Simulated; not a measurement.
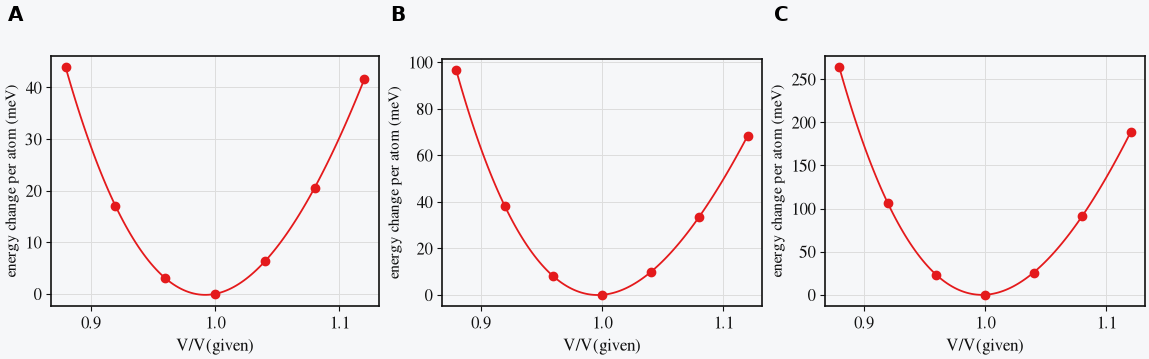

Each panel shows the energy change per atom against V/V(given) for one of these solids: La, P6_3/mmc (No. 194), 32.4 Å³/atom; Te, Fm-3m (No. 225), 26.4 Å³/atom; W, Fm-3m (No. 225), 15.7 Å³/atom.

How it was computed, with an electronic-structure code: plane-wave DFT, scalar-relativistic PAW made under PBE with cores redone for the functional, no dispersion; the given relaxed cell is scaled uniformly, energy at zero smearing counts from the unscaled cell, pressure at the given Fermi-Dirac smearing is positive in compression. Level: LDA, no spin polarisation.

### Match the panels to the solids.

A is La (energy change per atom from 0.00 meV to 43.90 meV, V0 32.15 Å³/atom, B0 29.5 GPa); B is Te (energy change per atom from 0.00 meV to 96.45 meV, V0 26.34 Å³/atom, B0 67.8 GPa); C is W (energy change per atom from 0 meV to 264 meV, V0 15.65 Å³/atom, B0 314 GPa).

Run times: 21 timed runs behind this needed 0.7 to 4 s of wall time each (median 1.8 s), on 2 to 4 threads (processor not recorded). The program was a development build.
